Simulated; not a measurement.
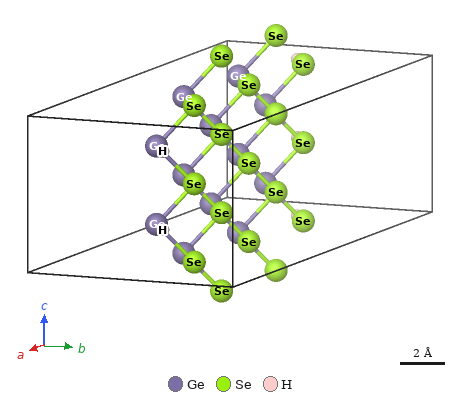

A wire of composition Ge5H2Se5, before the relaxation. The picture is a ball-and-stick view of the 2 repeat of the cell, with the vacuum cut short, seen slightly off an axis.

Case: zigzag ribbon, 5 formula units a period, edges capped with H.

The calculation used DFT PBE, scalar-relativistic, plane waves, PAW.

Input
```yaml
crystal:
  lattice:
    - [25.3, 0.0, 0.0]
    - [0.0, 10.7, 0.0]
    - [0.0, 0.0, 3.6694138038]
  atoms:
    - { symbol: Ge, position: [0.2685807808, 0.4325859159, 0.5] }
    - { symbol: Ge, position: [0.3941857441, 0.4325859159, 0.0] }
    - { symbol: Ge, position: [0.5197907074, 0.4325859159, 0.5] }
    - { symbol: Ge, position: [0.6453956707, 0.4325859159, 0.0] }
    - { symbol: Ge, position: [0.7710006339, 0.4325859159, 0.5] }
    - { symbol: Se, position: [0.2267124597, 0.5674140841, 0.0] }
    - { symbol: Se, position: [0.352317423, 0.5674140841, 0.5] }
    - { symbol: Se, position: [0.4779223863, 0.5674140841, 0.0] }
    - { symbol: Se, position: [0.6035273496, 0.5674140841, 0.5] }
    - { symbol: Se, position: [0.7291323129, 0.5674140841, 0.0] }
    - { symbol: H, position: [0.8213125733, 0.513595453, 0.5] }
    - { symbol: H, position: [0.1786874267, 0.4900867987, 0.0] }
basis:
  ecutwfc: 420
kpoints:
  mp_grid: { grid: [1, 1, 15] }
hamiltonian:
  xc: pbe
scf:
  occupations: { method: gaussian, width: 0.05 }
output:
  forces: true
  stress: true
  eigenvalues: true
  populations: true
  write_density: true
  write_potential: true
  elf: true
  volumetric_format: npy
relax:
  adjacent_minimum: "off"
  f_tol: 0.02
  max_steps: 45
  cell: { fix: [a, b, alpha, beta, gamma], stress_tol: 0.03 }
```

Launched with:
```bash
dft run input.yaml --threads 4 --pin off --max-ram 11264MiB --backend cpu --events-out ev --progress --plain --runs-dir out
```

Question: Where does the relaxation end?

Answer: The energy falls by 0.225 eV per cell of the calculation in 25 accepted moves (29 points after the start). Largest force component: 0.89 eV/Å at the start, 0.011 eV/Å at the end. The line search rejected the trial steps at points 7, 18, 20 of the run, counted from 0. The SCF was repeated once at an unchanged geometry on a basis and grid sized afresh for the cell, which shifted the energy by 1.1 meV per cell of the calculation at most. The atom that moves furthest relative to the centre of the atoms is H12 (1.63 Å). Largest moves by element: H 1.63 Å, Ge 1.18 Å, Se 1.09 Å. Along the periodic axis the drawn cell goes c 7.339 → 7.488 Å (+2.0 %). Near-neighbour distances that change, for instance: Ge2–Se8 2.563 → 2.482 Å, Ge1–Se7 2.563 → 2.492 Å, Ge1–Se6 2.563 → 2.628 Å, Ge5–H11 1.540 → 1.598 Å. Among the angles between lasting bonds that change: Ge4–Se10–Ge5 91.4° → 81.7°, Ge1–Se7–Ge2 91.4° → 82.6°, Ge2–Se8–Ge3 91.4° → 84.6°.

Step by step:

```tsv
step	E − E(0), meV/atom	largest force component, eV/Å	note
0	0.00	0.8883	
1	-12.87	0.2185	
2	-14.27	0.1035	
3	-14.71	0.0483	
4	-14.90	0.0396	
5	-15.52	0.0526	
6	-15.87	0.2259	
7	-15.49	0.2354	rejected
8	-16.31	0.0287	
9	-16.62	0.0331	
10	-16.72	0.1580	
11	-16.87	0.1653	
12	-17.21	0.1166	
13	-17.56	0.0631	
14	-17.63	0.2033	
15	-17.87	0.0741	
16	-18.03	0.0477	
17	-18.27	0.0763	
18	-18.24	0.0800	rejected
19	-18.38	0.0546	
20	-18.33	0.0762	rejected
21	-18.47	0.0577	
22	-18.50	0.0404	
23	-18.56	0.0471	
24	-18.58	0.0398	
25	-18.60	0.0367	
26	-18.61	0.0251	
27	-18.61	0.0316	
28	-18.63	0.0113	
29	-18.72	0.0111	same geometry, new basis
```

The structure at the end:

```xyz
12
Lattice="25.3000 0.0000 0.0000 0.0000 10.7000 0.0000 0.0000 0.0000 3.7439" Properties=species:S:1:pos:R:3 pbc="T T T"
Ge    7.6837    4.3583    1.8720
Ge   10.2658    5.4445    0.0000
Ge   13.1312    5.6882    1.8720
Ge   15.9891    5.1946    0.0000
Ge   18.4753    4.0527    1.8720
Se    6.0094    5.1318    0.0000
Se    8.8349    6.5685    1.8720
Se   12.0576    7.1618    0.0000
Se   15.2918    6.8981    1.8720
Se   18.3917    5.8292    0.0000
H    20.0731    4.0901    1.8720
H     5.3071    3.8215    0.0000
```

After the run, drawn alike:

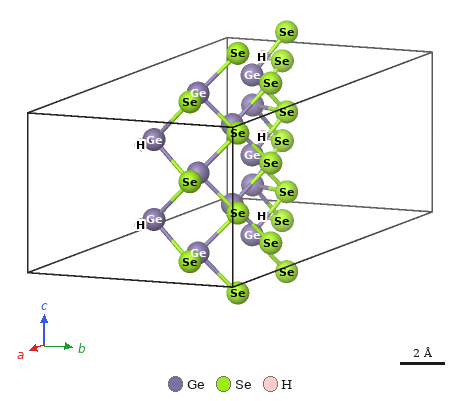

The PBE cell relaxation behind this (12 atoms in its input) took 13 min of wall time on 4 threads of Intel Xeon Platinum 8375C (Ice Lake), with a peak memory of 2.3 GiB. The host was shared, and the program was a development build.
